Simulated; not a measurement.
In3GaN4

The calculation's input:

```
crystal:
  lattice:
    - [1.7230522864, 0.9948047014, 11.3131871179]
    - [-1.7230522864, 0.9948047014, 11.3131871179]
    - [0.0, -1.9896094027, 11.3131871179]
  atoms:
    - { symbol: Ga, position: [1.0008956997, 0.0008956997, 0.0008956997] }
    - { symbol: In, position: [0.2532398763, 0.2532398763, 0.2532398763] }
    - { symbol: In, position: [0.5000584204, 0.5000584204, 0.5000584204] }
    - { symbol: In, position: [0.7469592232, 0.7469592232, 0.7469592232] }
    - { symbol: "N", position: [0.317427661, 0.317427661, 0.317427661] }
    - { symbol: "N", position: [0.563473103, 0.563473103, 0.563473103] }
    - { symbol: "N", position: [0.8103486049, 0.8103486049, 0.8103486049] }
    - { symbol: "N", position: [0.0575974116, 0.0575974116, 0.0575974116] }
kpoints:
  mp_grid: { grid: [8, 8, 8] }
  band_path:
    path:
      - [0.0, 0.0, 0.0]
      - [-0.5, -0.5, -0.5]
      - [-0.5, -0.171821498, -0.828178502]
      - [-0.171821498, 0.171821498, -0.5]
      - [0.0, 0.0, -0.5]
      - [0.0, 0.335910749, -0.335910749]
      - [-0.335910749, 0.0, -0.664089251]
      - [-0.5, 0.0, -0.5]
      - [-0.05, -0.05, -0.05]
    npoints: 1
hamiltonian:
  xc: pbe
scf:
  occupations: { method: fermi_dirac, width: 0.02 }
  n_extra_bands: 12
magnetization:
  noncollinear: true
  spin_orbit: true
output:
  forces: true
  stress: true
  eigenvalues: true
  write_density: true
  write_potential: true
  elf: true
  volumetric_format: npy
```

Command:

```sh
dft run input.yaml --threads 4 --pin off --max-ram 6451MiB --backend cpu --events-out ev --progress --plain --runs-dir out
```

Below, planes, directions and counts refer to the conventional cell (a = 3.45 Å, b = 3.45 Å, c = 33.94 Å, α = 90.00°, β = 90.00°, γ = 120.00°).

Space group R3m; started from the ordered alloy on zincblende lattice prototype, which need not be the ambient phase; computed pressure about 4 GPa in this cell.

All numbers below come from DFT, PBE with spin-orbit coupling, plane waves, PAW.

The density is the valence pseudo-density of a PAW calculation; it isn't the true density close to the nuclei.

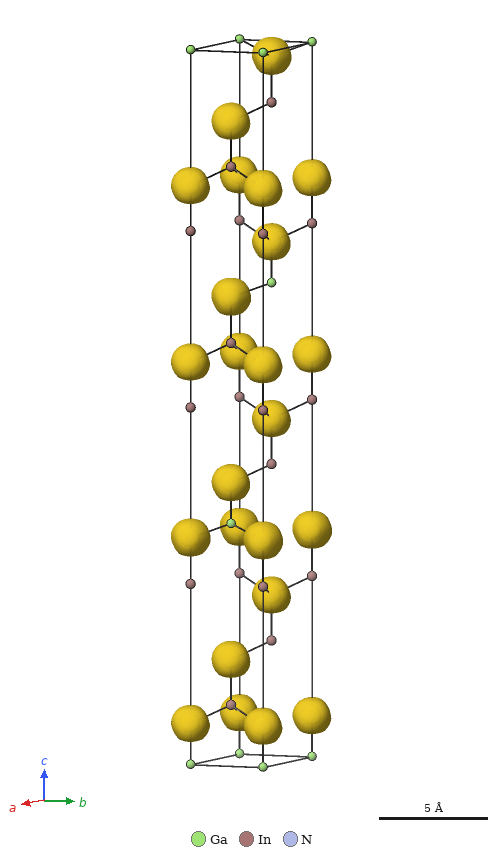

Figure 1. Isosurface of the electron localisation function at 0.7 (yellow), seen at an oblique angle. Only the valence region is drawn (cores and ρ < 0.01 e/Å³ removed). Sticks mark near contacts.

Question: What do the ELF domains correspond to?

Answer: The ELF exceeds this value in twelve regions wrapped around N (the valence shell of each), counted in one cell of 24 atoms. Any copies at cell faces, edges or corners count once. Profiles from the grid: Ga–N (1.92 Å): the ELF peaks at about 0.85 in the valence shell of N, 0.6 Å from its nucleus, and is about 0.50 at the midpoint. In–N (2.13 Å): the ELF peaks at about 0.85 in the valence shell of N, 0.7 Å from its nucleus, and is about 0.25 at the midpoint: no shared electron pair shows on this line.

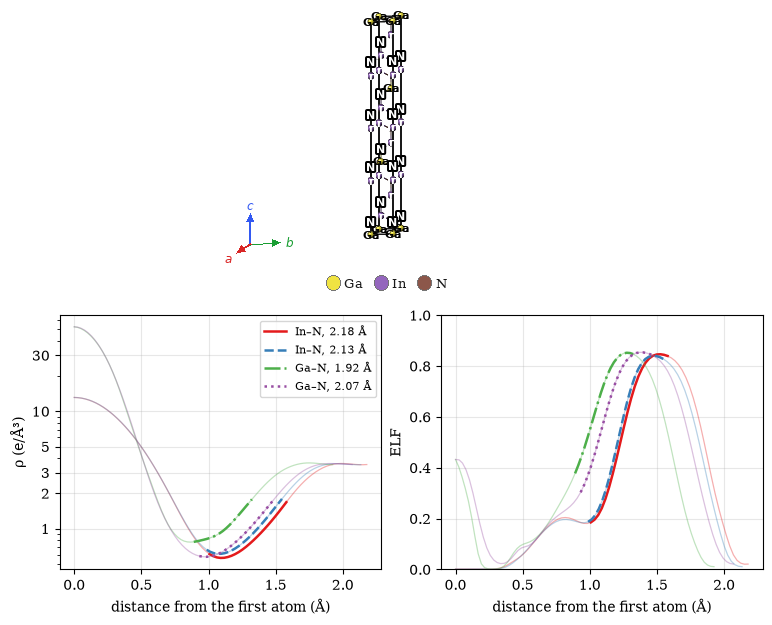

Figure 2. Valence pseudo-density and electron localisation function along straight lines between neighbouring atoms. Thin, pale parts lie inside the atomic spheres. The structure is drawn too.

Question: What can be read from the curves?

Answer: In–N (2.18 Å): ρ is about 0.56 e/Å³ halfway; the ELF peaks at about 0.85 in the valence shell of N, 0.7 Å from its nucleus, and is about 0.25 at the midpoint: no shared electron pair shows on this line.
In–N (2.13 Å): ρ at the midpoint is about 0.61 e/Å³; the ELF peaks at about 0.85 in the valence shell of N, 0.7 Å from its nucleus, and is about 0.25 at the midpoint; no localised pair shows between them.
Ga–N (1.92 Å): ρ is about 0.8 e/Å³ halfway; the ELF peaks at about 0.85 in the valence shell of N, 0.6 Å from its nucleus, and is about 0.50 at the midpoint.
Ga–N (2.07 Å): ρ is about 0.59 e/Å³ halfway; the ELF peaks at about 0.85 in the valence shell of N, 0.7 Å from its nucleus, and is about 0.45 at the midpoint.

The run behind this (8 atoms in its input) took 1.7 min on 4 threads of Arm Neoverse V2, with a peak memory of 1.8 GiB. The host was shared, so the time is rough. The program was a development build.
